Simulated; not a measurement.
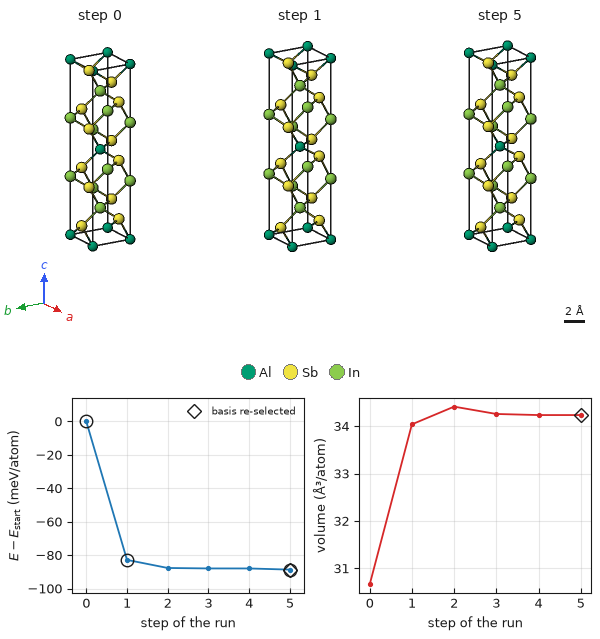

Frames of a relaxation of crystalline AlIn₂Sb₃ (a generated structure, set up in I-4m2), marked on the history of the run. Style: ball-and-stick. Shown: the conventional cell (2 times the calculation's cell), from a free direction. Lengths and directions refer to the drawn axes.

All numbers below come from DFT, PBE, plane waves, PAW.

The input:
```yaml
crystal:
  lattice:
    - [-2.2131956323, 2.2131956323, 9.389793838]
    - [2.2131956323, -2.2131956323, 9.389793838]
    - [2.2131956323, 2.2131956323, -9.389793838]
  atoms:
    - { symbol: Al, position: [0.0, 0.0, 0.0] }
    - { symbol: Sb, position: [0.4166666667, 0.9166666667, 0.5] }
    - { symbol: In, position: [0.3333333333, 0.3333333333, 0.0] }
    - { symbol: Sb, position: [0.75, 0.25, 0.5] }
    - { symbol: In, position: [0.6666666667, 0.6666666667, 0.0] }
    - { symbol: Sb, position: [0.0833333333, 0.5833333333, 0.5] }
kpoints:
  mp_grid: { grid: [8, 8, 8] }
hamiltonian:
  xc: pbe
scf:
  occupations: { method: fermi_dirac, width: 0.02 }
relax:
  f_tol: 0.005
  cell: {}
output:
  write_density: true
  write_potential: true
  elf: true
  volumetric_format: npy
```

Run as
```bash
dft run input.yaml --threads 4 --pin off --max-ram 6451MiB --backend cpu --events-out ev --progress --plain --runs-dir out
```

**What happens along the run?**

Over 4 accepted moves (5 points after the start) the energy falls by 88.6 meV per atom. Largest force component: 1.2 eV/Å at the start, 0.0011 eV/Å at the end. Pressure: 6.22 GPa at the start and −0.01 GPa at the end. At 1 point the geometry stayed and the basis and grid were re-selected for the new cell (energy shift of 0.7 meV per atom at most each time). The largest moves relative to the cell, 0.15 Å, are those of Sb2 and Sb6. Sb2 goes along +c. Largest moves by element: Sb 0.15 Å, In 0.07 Å. Al stays in place. The drawn cell changes as follows: a = b 4.426 → 4.589 Å (+3.7 %), c 18.780 → 19.507 Å (+3.9 %); the volume changes by +11.7 %. Near-neighbour distances that change, for instance: In5–Sb6 2.711 → 2.860 Å, In3–Sb4 2.711 → 2.851 Å, Al1–Sb2 2.711 → 2.730 Å. Among the angles between lasting bonds that change: Sb2–Al1–Sb2 109.5° → 114.4°, Al1–Sb6–Al1 109.5° → 114.4°, Sb2–In3–Sb2 109.5° → 106.7°. The space group stays I-4m2 (No. 119). Cost: 77 s on 4 threads of Arm Neoverse V1, with other jobs on the host, peak memory 0.82 GiB. From step 0 to 1: Sb atoms move most (0.20 Å), volume +11.0 %, energy −82.8 meV per atom. From step 1 to 5: Sb atoms move most (0.06 Å), volume +0.6 %, energy −5.8 meV per atom.
